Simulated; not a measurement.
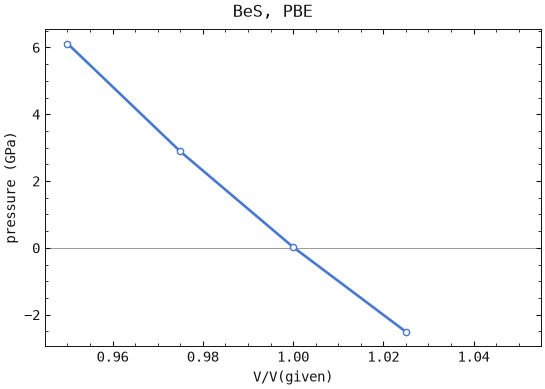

Plotted: pressure against V/V(given) for BeS, space group Fm-3m (No. 225) (cell built by us, not taken from a database).

The given structure:
```
Be S
1.0
     0.00000    2.31446    2.31446
     2.31446    0.00000    2.31446
     2.31446    2.31446    0.00000
Be S
1 1
Cartesian
  0.0000 0.0000 0.0000
  2.3145 2.3145 2.3145
```

Computed with an electronic-structure code: periodic Kohn-Sham DFT of a crystal at fixed atoms, scaled to the stated factor times the given cell; pressure positive in compression. Level: PBE.

```json
{"setting": "method", "value": "frozen-core PAW"}
{"setting": "relativity", "value": "scalar"}
{"setting": "k mesh", "value": "13×13×13"}
{"setting": "occupations", "value": "Fermi–Dirac"}
{"setting": "smearing width", "value": "0.08 eV"}
{"setting": "wave cutoff", "value": "420 eV"}
{"setting": "PAW set", "value": "soft_2"}
```

V(given) is 12.40 Å³/atom.

The point at V/V(given) 1.050 is left out of the plot. What does the calculation give there?

```json
{"V/V(given)": "1.050", "pressure (GPa)": "-4.8"}
```

Time and hardware: 5 timed runs behind this (inputs of 2 atoms) took 2.2 to 12 s of wall time each (median 2.3 s), on one thread of Arm Neoverse V1. Launch command: `dft run input.yaml --threads 1 --pin off --max-ram 2048MiB --backend cpu --events-out ev --progress --plain --runs-dir out`. The hosts were shared, and the program was a development build.
